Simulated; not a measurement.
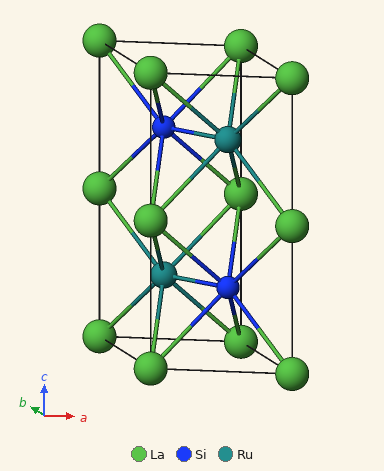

The crystal in a ball-and-stick representation, seen slightly off an axis. Lines trace the edges of the conventional unit cell. Cell: a = 4.14 Å, b = 4.14 Å, c = 8.80 Å, α = 90.00°, β = 90.00°, γ = 120.00°.

The structure was taken from a structure type filled with these elements by a generator (whether the compound takes this form wasn't checked). Earlier steps of the study may have refined or changed the cell and positions. A calculation with the program used it as input.

In words:

The stoichiometry is LaSiRu. The lattice is primitive hexagonal and the space group P6_3/mmc (No. 194). This arrangement goes by the name ZrBeSi type. In the cell are 2 La, 2 Si, 2 Ru, which makes 2 formula units. Around each La lie six Si and six Ru (about 3.2 Å to Si, 3.2 Å to Ru). About every Si there are six La and three Ru (about 3.2 Å to La, 2.4 Å to Ru). The neighbours of Ru are six La and three Si (about 3.2 Å to La, 2.4 Å to Si). The bonds build a three-dimensional framework.

Theory: DFT PBE, scalar-relativistic, plane waves, PAW. Numerical settings: an energy cutoff of 420 eV, a 12×12×4 k-point grid, Gaussian smearing of 0.1 eV, no spin polarisation.

What does the calculation say: metal or gapped?

No gap: in this calculation bands cross the Fermi level.

What does a Bader analysis give?

La +1.40 e; Si -0.14 e; Ru -1.27 e.

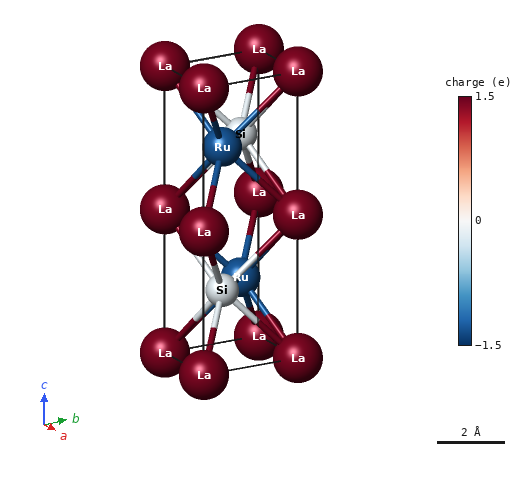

The atoms coloured by those charges. The run's cell of 6 atoms is drawn.

Does the calculation find this structure at rest?

Yes. All forces vanish to within 0.01 eV/Å. The pressure is 0.0 GPa, close to zero.

Timing: the PBE single point behind this (6 atoms in its input) took 2 min on one thread of Arm Neoverse V1, with a peak memory of 0.71 GiB. Command: `dft run input.yaml --threads 1 --pin off --max-ram 2560MiB --backend cpu --events-out ev --progress --plain --runs-dir out`. The host was shared, so the time is rough. The program was a development build.
